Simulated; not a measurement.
Given this structure, the geometry relaxed at fixed volume with the program, DFT PBEsol, scalar-relativistic, plane waves, PAW; the starting structure was generated, so it need not be a known form of this composition, written in its standard cell:

```
Th S
1.0
     4.34737    0.00000    0.00000
     0.00000    4.34737    0.00000
     0.00000    0.00000    6.80346
Th S
2 2
Direct
  0.00000 0.50000 0.00000
  0.50000 0.00000 0.50000
  0.00000 0.00000 0.25000
  0.00000 0.00000 0.75000
```

Q: What does the kinematic electron diffraction pattern along [001] look like at 80 kV (B = 1 Å²)?

A: The spots form a square net with both shortest vectors at d = 4.35 Å, 90.0° apart. They are 1 0 0 and 0 1 0. The pattern has symmetry 4mm. No reflection of this zone is absent.

Strongest reflections with d > 1.34 Å, one of each family (|F|² from tabulated Gaussian fits of the electron scattering factors, times a small damping for the curvature of the Ewald sphere):

```csv
hkl,d (Å),I (strongest = 100)
2 0 0,2.174,100
1 1 0,3.074,50
2 2 0,1.537,43
1 0 0,4.347,17
3 1 0,1.375,10
2 1 0,1.944,4
```

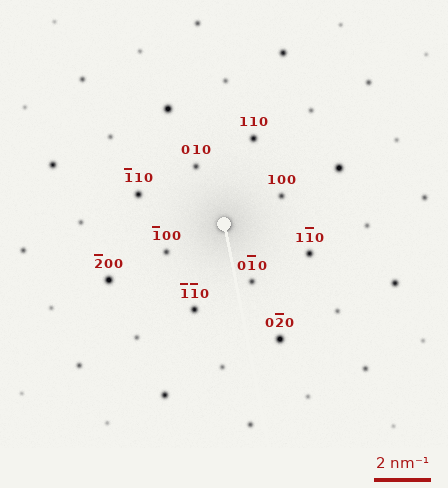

Calculated pattern, seen from the source side with [001] pointing towards the source.

Timing: the PBEsol fixed-volume relaxation behind this (4 atoms in its input) took 10 s (wall time) on 4 threads (processor not recorded). The command was `dft run input.yaml --threads 4 --pin off --max-ram 4096MiB --backend cpu --events-out ev --progress --plain --runs-dir out`. The program was a development build.
